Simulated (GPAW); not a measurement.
# CuO (P-6m2) in GPAW: convergence with k mesh

Aim: find how far k mesh must go before the results for CuO settle, at PBE. This setting moves, with any that are tied to it; all else stays.

All numbers are computed with GPAW 26.7.0; they aren't measurements. Logs are shortened: lines on timing, memory, paths and dates and some standing lists are left out, and cuts for length are marked. The log counts tension as positive stress, the text compression.

## (1) Starting point

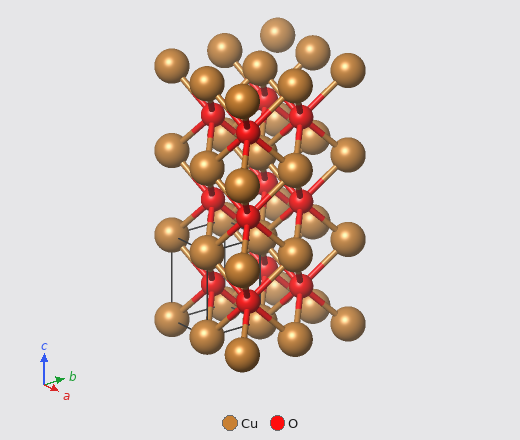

The structure, seen slightly off an axis (copper orange, oxygen red).

Measurements of this composition are mostly on another form, of space group No. 15.

## (2) With k mesh 3 × 3 × 2

File run.py:

```python
from ase.dft.bandgap import bandgap
from ase.io import read, write
from ase.units import GPa
from gpaw import GPAW, PW

atoms = read('CuO.xyz')

calc = GPAW(mode=PW(800),
            xc='PBE',
            kpts={'size': (3, 3, 2), 'gamma': True},
            occupations={'name': 'fermi-dirac', 'width': 0.05},
            nbands=19,
            convergence={'density': 1e-05, 'energy': 1e-05},
            maxiter=100,
            txt='gpaw.txt')
atoms.calc = calc
energy = atoms.get_potential_energy()
forces = atoms.get_forces()
stress = atoms.get_stress()
calc.write('gs.gpw')
write('result.traj', atoms)
print(f'Energy: {energy:.6f} eV')
print('Forces (eV/A):')
print(forces.round(4))
print('Stress (GPa):', (stress / GPa).round(3))
print('Fermi level:', round(calc.get_fermi_level(), 4), 'eV')
print(f'Gap: {bandgap(calc)[0]:.4f} eV, direct: {bandgap(calc, direct=True)[0]:.4f} eV')
```

File CuO.xyz:

```xyz
2
Lattice="2.8363251093 0.0000000000 0.0000000000 -1.4181625547 2.4563295981 0.0000000000 0.0000000000 0.0000000000 2.7681127800" Properties=species:S:1:pos:R:3 pbc="T T T"
Cu     0.0000000000      0.0000000000      0.0000000000
O      1.4181625548      0.8187765326      1.3840563900
```

Potentials or basis: GPAW PAW data sets (gpaw-data 1.2.1), pw.

Command:

```sh
OMP_NUM_THREADS=1 python run.py
```

gpaw.txt:

```text
__  _  _
 | _ |_)|_||  |
 |__||  | ||/\| - 26.7.0

Input parameters:
  mode=PW(ecut=800.0),
  convergence={'density': 1e-05, 'energy': 1e-05},
  kpts=MonkhorstPack(size=(3, 3, 2), gamma=True),
  maxiter=100,
  nbands=19,
  occupations=Occupations(name='fermi-dirac', width=0.05),
  xc=XC(name='PBE')

Diagonalizing LCAO Hamiltonian
Converting LCAO to pw mode

           O

       Cu

Atoms  # Å, Bohr magnetons
|   | symbol |        x |        y |        z |    initial magnetic moments |
|---|--------|----------|----------|----------|-----------------------------|
| 0 |     Cu | 0.000000 | 0.000000 | 0.000000 | ( 0.0000,  0.0000,  0.0000) |
| 1 |      O | 1.418163 | 0.818777 | 1.384056 | ( 0.0000,  0.0000,  0.0000) |

Unit cell  # Å
| periodic |         x |        y |        z |  lengths |     angles |
|----------|-----------|----------|----------|----------|------------|
|      yes |  2.836325 | 0.000000 | 0.000000 | 2.836325 |  90.000000 |
|      yes | -1.418163 | 2.456330 | 0.000000 | 2.836325 |  90.000000 |
|      yes |  0.000000 | 0.000000 | 2.768113 | 2.768113 | 120.000000 |

Number of symmetries: 12
Symmetry operations  # r_c * U_cc + t_c -> r_c
|    | kind |            matrix            |
|----|------|------------------------------|
|  0 |  σ   |  1, 1, 0,  0,-1, 0,  0, 0, 1 |
|  1 |  C2  |  1, 1, 0,  0,-1, 0,  0, 0,-1 |
|  2 |  E   |  1, 0, 0,  0, 1, 0,  0, 0, 1 |
|  3 |  σ   |  1, 0, 0,  0, 1, 0,  0, 0,-1 |
|  4 |  C3  |  0, 1, 0, -1,-1, 0,  0, 0, 1 |
|  5 |  S3  |  0, 1, 0, -1,-1, 0,  0, 0,-1 |
|  6 |  σ   |  0,-1, 0, -1, 0, 0,  0, 0, 1 |
|  7 |  C2  |  0,-1, 0, -1, 0, 0,  0, 0,-1 |
|  8 |  σ   | -1, 0, 0,  1, 1, 0,  0, 0, 1 |
|  9 |  C2  | -1, 0, 0,  1, 1, 0,  0, 0,-1 |
| 10 |  C3  | -1,-1, 0,  1, 0, 0,  0, 0, 1 |
| 11 |  S3  | -1,-1, 0,  1, 0, 0,  0, 0,-1 |

BZ-sampling:
  Number of BZ points: 18
  Number of IBZ points: 6

  Monkhorst-Pack size: [3, 3, 2]
  Monkhorst-Pack shift: [0.0, 0.0, 0.25]

K-points  # in reciprocal-cell coordinates
|   |                                coordinates |     weight |
|---|--------------------------------------------|------------|
| 0 | (  0.00000000,   0.00000000,   0.00000000) | 0.05555556 |
| 1 | (  0.00000000,   0.00000000,   0.50000000) | 0.05555556 |
| 2 | (  0.33333333,   0.00000000,   0.00000000) | 0.33333333 |
| 3 | (  0.33333333,   0.00000000,   0.50000000) | 0.33333333 |
| 4 | (  0.33333333,   0.33333333,   0.00000000) | 0.11111111 |
| 5 | (  0.33333333,   0.33333333,   0.50000000) | 0.11111111 |

Plane wave coefficients: 1021
Cutoff: 800.0 eV

Spin-components: 1 (collinear spins)
Bands:           19
Projectors:      11
Spin-degeneracy: 2
Datatype:        complex128

Parallelization:
  kpt:    1
  domain: 1
  band:   1

Density:
  Valence electrons: 17.0
  Components: 1
  Grid points: [20 20 20]
  Charge: 0.0  # |e|

Potential:
  Grid points: [20 20 20]

species:
  Cu:
    name:    Copper
    Z:       29.0
    valence: 11
    core:    18
    charge:  0.0  # [|e|]
    compensation charges:
      type: gauss
      rc: 0.33  # [Å]
      lmax: 2
    cutoffs:
      filter: 2.06  # [Å]
      core: 2.43  # [Å]
    projectors
    | kind |    occ | energy [eV] | rcut [Å] |
    |------|--------|-------------|----------|
    |   4s |  1.000 |      -4.609 |    1.164 |
    |   4p |  0.000 |      -0.698 |    1.164 |
    |   3d | 10.000 |      -5.039 |    1.058 |
    |    s |        |      22.603 |    1.164 |
    |    p |        |      26.513 |    1.164 |
    |    d |        |      22.172 |    1.058 |

    Using partial waves for Cu as LCAO basis

  O:
    name:    Oxygen
    Z:       8.0
    valence: 6
    core:    2
    charge:  0.0  # [|e|]
    compensation charges:
      type: gauss
      rc: 0.21  # [Å]
      lmax: 2
    cutoffs:
      filter: 1.17  # [Å]
      core: 0.83  # [Å]
    projectors
    | kind |    occ | energy [eV] | rcut [Å] |
    |------|--------|-------------|----------|
    |   2s |  2.000 |     -23.961 |    0.688 |
    |   2p |  4.000 |      -9.029 |    0.598 |
    |    s |        |       3.251 |    0.688 |
    |    p |        |      18.182 |    0.598 |
    |    d |        |       0.000 |    0.619 |

    Using partial waves for O as LCAO basis

Reference energy: -47062.304142  # eV

eigensolver:
  PPCG
  Converge bands: occupied
  niter=2

density mixing:
  MSR1-Mixer
  Pratt-step length: 0.05
  Maximum mixing coefficient: 0.75
  Old densities: 10
  SVD Regularization: 0.005
  Good broyden scale: 1.0
  Trust region scale: 1.0
  Backstep threshold: 4.0
  History deletion threshold: 6.0
  Fourier metric: weight=20.0, sigma=0.015

occupation numbers:
  Fermi-Dirac:
    width: 0.0500  # eV

poisson solver:
  ecut: 6400.0  # eV

xc functional:
  name: PBE with 2 nearest neighbor stencil

convergence criteria:
- Maximum integral of absolute [dens]ity change: 1e-05 electrons / valence electron
- Maximum [total energy] change in last 3 cyles: 1e-05 eV / valence electron
- Maximum integral of absolute [eigenst]ate change: 4e-08 eV^2 / valence electron
maximum number of iterations: 100

SCF iterations
|iter     | |      energy | eigst |  dens |
|---------|-|-------------|-------|-------|
|iter:   1| |  -12.194743 | -0.07 |       |
|iter:   2| |  -10.842151 | -2.12 | -0.88 |
|iter:   3| |   -9.190743 | -1.46 | -0.97 |
|iter:   4| |   -9.119452 | -2.91 | -1.48 |
|iter:   5| |   -9.102503 | -3.42 | -1.73 |
|iter:   6| |   -9.101103 | -4.09 | -2.35 |
|iter:   7| |   -9.100629 | -4.85 | -2.58 |
|iter:   8| |   -9.100640 | -6.43 | -3.34 |
|iter:   9| |   -9.100638c| -7.71c| -4.03 |
|iter:  10| |   -9.100638c| -7.86c| -4.84 |
|iter:  11| |   -9.100638c| -8.70c| -5.37c|

Converged in 11 steps
Energy contributions relative to reference atoms: (reference = -47062.304142)

Energy contributions:
  Kinetic:           0.720805
  Coulomb:          -2.585615
  Zero:              0.291924
  External:          0.000000
  Xc:               -7.519487
  Entropy:          -0.016531
  Spinorbit:         0.000000
  ----------------------------
  Free energy:      -9.108904
  Extrapolated:     -9.100638

dipole moment: (-2.583695, -5.525567, -5.930977)  # |e|*Ang

Fermi level: 7.029
Eigenvalues  # (at kpt = [0.000, 0.000, 0.000])
| band index |      eig [eV] | occ [0-2] |
|------------|---------------|-----------|
|          0 |       -12.475 |     2.000 |
|          1 |         3.140 |     2.000 |
|          2 |         3.140 |     2.000 |
|          3 |         3.450 |     2.000 |
|          4 |         4.177 |     2.000 |
|          5 |         4.923 |     2.000 |
[... 9 lines left out ...]
|         15 |        32.993 |     0.000 |
|         16 |        32.993 |     0.000 |
|        ... |               |           |
|         18 |        38.601 |     0.000 |

No gap
No difference between direct/indirect transitions

Forces  # eV/Ang
|        x |        y |       z |
|----------|----------|---------|
| -0.00000 |  0.00000 | 0.00000 |  # Cu   0
| -0.00000 | -0.00000 | 0.00000 |  # O    1

Stress tensor  # eV/Ang^3
|         x |         y |         z |
|-----------|-----------|-----------|
| -0.000050 | -0.000000 |  0.000000 |
| -0.000000 | -0.000050 |  0.000000 |
|  0.000000 |  0.000000 | -0.007462 |

# Writing to gs.gpw (mode='')
```

Run time: 7 s. Hardware: 1 thread of Intel Xeon Platinum 8259CL at 2.50GHz (Skylake/Cascade Lake), shared host; peak memory 0.14 GiB.

Results:

| Quantity | Value |
| --- | --- |
| Free energy | -9.1089 eV |
| Pressure | 0.4 GPa |
| Band gap on the k mesh | none (metal or under the smearing width) |

## (3) With k mesh 4 × 4 × 3

Changes to run.py since step 2:

```diff
@@ -9,3 +9,3 @@
             xc='PBE',
-            kpts={'size': (3, 3, 2), 'gamma': True},
+            kpts={'size': (4, 4, 3), 'gamma': True},
             occupations={'name': 'fermi-dirac', 'width': 0.05},
```

CuO.xyz is that of step 2.

Potentials or basis: GPAW PAW data sets (gpaw-data 1.2.1), pw.

Command:

```sh
OMP_NUM_THREADS=1 python run.py
```

Wall time 7.6 s (1 thread of Intel Xeon Platinum 8259CL at 2.50GHz (Skylake/Cascade Lake), shared host); peak memory 0.14 GiB.

Results:

```yaml
Free_energy: -9.2241 eV
Pressure: 1.3 GPa
Band_gap_on_the_k_mesh: none (metal or under the smearing width)
```

## (4) With k mesh 5 × 5 × 4

Changes to run.py since step 3:

```diff
@@ -9,3 +9,3 @@
             xc='PBE',
-            kpts={'size': (4, 4, 3), 'gamma': True},
+            kpts={'size': (5, 5, 4), 'gamma': True},
             occupations={'name': 'fermi-dirac', 'width': 0.05},
```

CuO.xyz is that of step 3.

Command:

```sh
OMP_NUM_THREADS=1 python run.py
```

Run time: 8.2 s. Hardware: 1 thread of Intel Xeon Platinum 8259CL at 2.50GHz (Skylake/Cascade Lake), shared host; peak memory 0.14 GiB.

Results:

* Free energy: -9.3056 eV
* Pressure: 0.7 GPa
* Band gap on the k mesh: none (metal or under the smearing width)

## (5) With k mesh 6 × 6 × 5

Changes to run.py since step 4:

```diff
@@ -9,3 +9,3 @@
             xc='PBE',
-            kpts={'size': (5, 5, 4), 'gamma': True},
+            kpts={'size': (6, 6, 5), 'gamma': True},
             occupations={'name': 'fermi-dirac', 'width': 0.05},
```

CuO.xyz is that of step 4.

Command:

```sh
OMP_NUM_THREADS=1 python run.py
```

Run time: 12 s. Hardware: 1 thread of Intel Xeon Platinum 8259CL at 2.50GHz (Skylake/Cascade Lake), shared host; peak memory 0.15 GiB.

It converged, with:

- Free energy: -9.3227 eV
- Pressure: 0.4 GPa
- Band gap on the k mesh: none (metal or under the smearing width)

## (6) With k mesh 7 × 7 × 6

Changes to run.py since step 5:

```diff
@@ -9,3 +9,3 @@
             xc='PBE',
-            kpts={'size': (6, 6, 5), 'gamma': True},
+            kpts={'size': (7, 7, 6), 'gamma': True},
             occupations={'name': 'fermi-dirac', 'width': 0.05},
```

CuO.xyz is that of step 5.

Potentials or basis: GPAW PAW data sets (gpaw-data 1.2.1), pw.

Command:

```sh
OMP_NUM_THREADS=1 python run.py
```

Wall time 14 s (1 thread of Intel Xeon Platinum 8259CL at 2.50GHz (Skylake/Cascade Lake), shared host); peak memory 0.15 GiB.

It converged, with:

```
Free energy            : -9.2974 eV
Pressure               : 0.7 GPa
Band gap on the k mesh : none (metal or under the smearing width)
```

## (7) With k mesh 8 × 8 × 7

Changes to run.py since step 6:

```diff
@@ -9,3 +9,3 @@
             xc='PBE',
-            kpts={'size': (7, 7, 6), 'gamma': True},
+            kpts={'size': (8, 8, 7), 'gamma': True},
             occupations={'name': 'fermi-dirac', 'width': 0.05},
```

CuO.xyz is that of step 6.

Command:

```sh
OMP_NUM_THREADS=1 python run.py
```

Wall time 20 s (1 thread of Intel Xeon Platinum 8259CL at 2.50GHz (Skylake/Cascade Lake), shared host); peak memory 0.15 GiB.

The run converged. Its results:

* Free energy: -9.3000 eV
* Pressure: 0.7 GPa
* Band gap on the k mesh: none (metal or under the smearing width)

## (8) With k mesh 10 × 10 × 9

Changes to run.py since step 7:

```diff
@@ -9,3 +9,3 @@
             xc='PBE',
-            kpts={'size': (8, 8, 7), 'gamma': True},
+            kpts={'size': (10, 10, 9), 'gamma': True},
             occupations={'name': 'fermi-dirac', 'width': 0.05},
```

CuO.xyz is that of step 7.

Command:

```sh
OMP_NUM_THREADS=1 python run.py
```

Wall time 27 s (1 thread of Intel Xeon Platinum 8259CL at 2.50GHz (Skylake/Cascade Lake), shared host); peak memory 0.17 GiB.

The run converged. Its results:

```
Free energy            : -9.3041 eV
Pressure               : 0.6 GPa
Band gap on the k mesh : none (metal or under the smearing width)
```

## (9) With k mesh 12 × 12 × 10

Changes to run.py since step 8:

```diff
@@ -9,3 +9,3 @@
             xc='PBE',
-            kpts={'size': (10, 10, 9), 'gamma': True},
+            kpts={'size': (12, 12, 10), 'gamma': True},
             occupations={'name': 'fermi-dirac', 'width': 0.05},
```

CuO.xyz is that of step 8.

Potentials or basis: GPAW PAW data sets (gpaw-data 1.2.1), pw.

Command:

```sh
OMP_NUM_THREADS=1 python run.py
```

Wall time 42 s (1 thread of Intel Xeon Platinum 8259CL at 2.50GHz (Skylake/Cascade Lake), shared host); peak memory 0.19 GiB.

It converged, with:

```yaml
Free_energy: -9.3037 eV
Pressure: 0.6 GPa
Band_gap_on_the_k_mesh: none (metal or under the smearing width)
```

## (10) With k mesh 14 × 14 × 13

Changes to run.py since step 9:

```diff
@@ -9,3 +9,3 @@
             xc='PBE',
-            kpts={'size': (12, 12, 10), 'gamma': True},
+            kpts={'size': (14, 14, 13), 'gamma': True},
             occupations={'name': 'fermi-dirac', 'width': 0.05},
```

CuO.xyz is that of step 9.

Command:

```sh
OMP_NUM_THREADS=1 python run.py
```

It took 83 s on 1 thread of Intel Xeon Platinum 8259CL at 2.50GHz (Skylake/Cascade Lake), shared host; peak memory 0.22 GiB.

It converged, with:

```yaml
Free_energy: -9.3046 eV
Pressure: 0.6 GPa
Band_gap_on_the_k_mesh: none (metal or under the smearing width)
```

## (11) The series at a glance

```csv
k mesh,"energy less the tightest run, at zero smearing (meV/atom)",pressure (GPa),SCF cycles,CPU time (s),peak memory (GiB)
3 × 3 × 2,96.59,0.40,11,7,0.14
4 × 4 × 3,45.90,1.30,11,7.5,0.14
5 × 5 × 4,0.84,0.73,11,8.2,0.14
6 × 6 × 5,-10.68,0.40,11,12,0.15
7 × 7 × 6,4.65,0.72,11,14,0.15
8 × 8 × 7,3.88,0.71,11,20,0.15
10 × 10 × 9,0.10,0.59,11,27,0.17
12 × 12 × 10,0.88,0.64,11,42,0.19
14 × 14 × 13,0.00,0.61,11,83,0.22
```

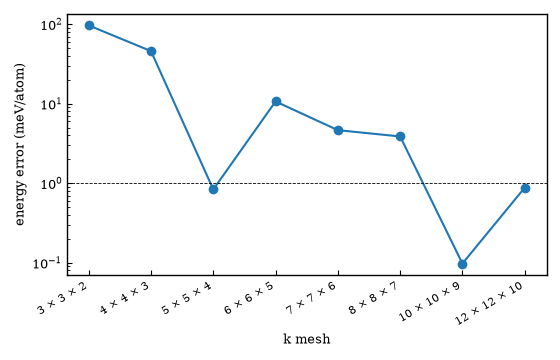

Size of the energy error against the tightest run, which is left out; errors under 0.01 meV/atom are drawn at 0.01, and the dashed line marks 1 meV/atom.

Against the tightest run, the energy stays within 1 meV/atom from 10 × 10 × 9 on; the pressure stays within 0.1 GPa from 10 × 10 × 9 on. Meshes of other sizes hit other points, so gaps and Fermi surfaces needn't settle smoothly. The tightest run that finished is the yardstick and may itself not be fully converged.

Caveats: an odd number of electrons without spin polarisation forces a metal; a magnetic or distorted state may lie lower; the run has no spin polarisation, which matters if the crystal is magnetic; semilocal functionals often make such compounds metallic where correlation or magnetic order opens a gap, which also shifts bond lengths.
